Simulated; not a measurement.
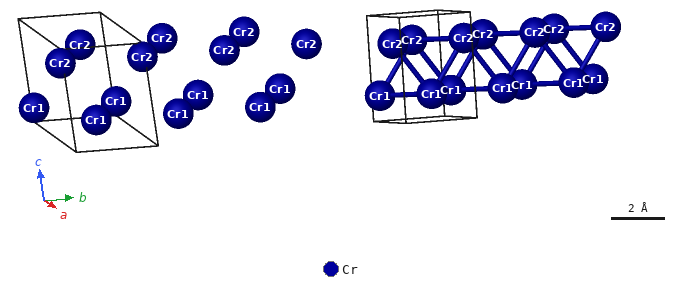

Two geometries of solid Cr (built on the O_12 type) (coarse preliminary run), drawn at one scale. One is the start of a relaxation, the other its converged end. Style: ball-and-stick. Shown: the conventional cell (2 times the calculation's cell), repeated 1 × 3 × 1 with one cell outlined, slightly off an axis. Lengths and directions refer to the drawn axes.

These are results of DFT PBE, scalar-relativistic, plane waves, PAW, not measurements. (plane-wave cutoff 420 eV; k-point mesh 6 × 6 × 6; occupations gaussian; smearing width 0.1 eV; no spin polarisation; cell and atoms relaxed; force threshold 0.04 eV/Å; at most 70 steps)

> Which one is relaxed?

The right one is the relaxed one. Case: O type (C2/m, No. 12). The largest moves relative to the cell, 0.84 Å, are those of Cr1 and Cr2. Cr2 goes along [−2 0 −1]. The volume changes by −24.3 %, with a 5.169 → 4.021 Å (−22.2 %), b 3.281 → 2.840 Å (−13.4 %), c 4.049 → 4.032 Å (−0.4 %), β 117.7° → 90.0°. Some distances before and after: Cr1–Cr2 1.101 → 2.847 Å, Cr1–Cr2 (another image) 3.184 → 2.466 Å, Cr1–Cr1 3.061 → 2.462 Å, Cr1–Cr2 (another image) 3.044 → 2.466 Å. New near contacts form: Cr1–Cr1 (3.06 → 2.46 Å), Cr1–Cr2 (another periodic image) (3.04 → 2.47 Å), Cr1–Cr2 (another periodic image) (3.18 → 2.47 Å), Cr2–Cr2 (3.06 → 2.46 Å). Near contacts open: Cr1–Cr2 (1.10 → 2.85 Å). The space group (tolerance 0.01 Å) goes from C2/m (No. 12) to Fmmm (No. 69). Over 23 accepted moves (25 points after the start) the energy falls by 24042 meV per atom. The largest force component goes from 340 to 0.00039 eV/Å. Pressure: 668.91 GPa at the start and 0.00 GPa at the end. At 2 points the geometry stayed and the basis and grid were re-selected for the new cell (energy shift of 27.2 meV per atom at most each time).

The PBE cell relaxation behind this (2 atoms in its input) took 29 s of wall time on one thread (processor not recorded). The program was a development build.
